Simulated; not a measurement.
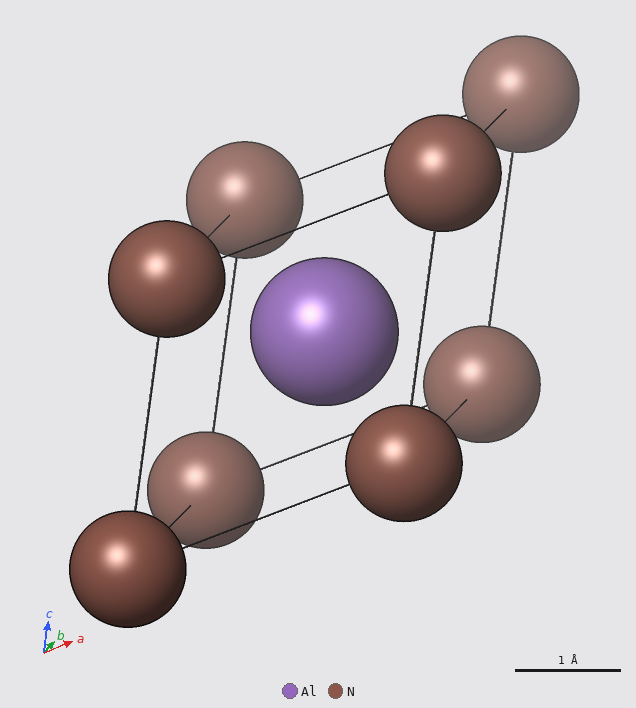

The figure gives a spheres-only picture of the atoms, viewed slightly off an axis. The simulation cell is drawn as a box.

Input used:
```yaml
crystal:
  lattice:
    - [0.0, 2.0352676073, 2.0352676073]
    - [2.0352676073, 0.0, 2.0352676073]
    - [2.0352676073, 2.0352676073, 0.0]
  atoms:
    - { symbol: Al, position: [0.5, 0.5, 0.5] }
    - { symbol: "N", position: [0.0, 0.0, 0.0] }
basis:
  ecutwfc: 420
kpoints:
  mp_grid: { grid: [10, 10, 10] }
  band_path:
    path:
      - [[0.0, 0.0, 0.0], [0.5, 0.0, 0.5], [0.625, 0.25, 0.625]]
      - [[0.375, 0.375, 0.75], [0.0, 0.0, 0.0], [0.5, 0.5, 0.5], [0.5, 0.25, 0.75], [0.5, 0.0, 0.5]]
    npoints: 14
hamiltonian:
  xc: pbe
scf:
  occupations: { method: gaussian, width: 0.02 }
  n_extra_bands: 6
output:
  forces: true
  stress: true
  eigenvalues: true
  populations: true
  dos: { projected: true, de: 0.02, nscf_kmesh: { grid: [15, 15, 15] } }
  bader: true
  write_density: true
  write_potential: true
  elf: true
  volumetric_format: npy
```
Run as:
```sh
dft run input.yaml --threads 1 --pin off --max-ram 2560MiB --backend cpu --events-out ev --progress --plain --runs-dir out
```

Computational set-up: DFT PBE, scalar-relativistic, plane waves, PAW, wavefunction cutoff 420 eV, a 10×10×10 k-point mesh, Gaussian smearing of 0.02 eV, no spin polarisation.

### What does a Bader analysis give?

Al +2.49 e; N -2.49 e.

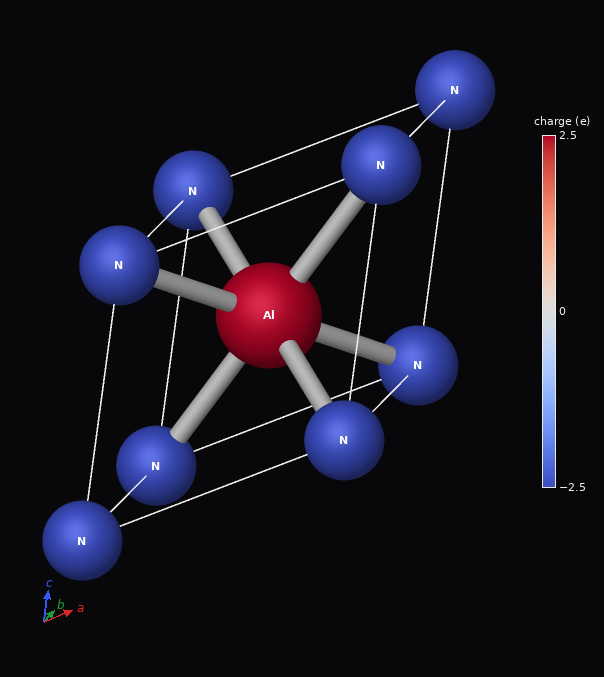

The atoms coloured by those charges.

It goes back to a structure type filled with these elements by a generator (whether the compound takes this form wasn't checked). Earlier steps of the study may have refined or changed the cell and positions. It went into a calculation with the program.

Cost: the PBE single point behind this (2 atoms in its input) took 13 s (wall time) on one thread of Arm Neoverse V1, with a peak memory of 0.25 GiB. The host was shared with other jobs. The program was a development build.
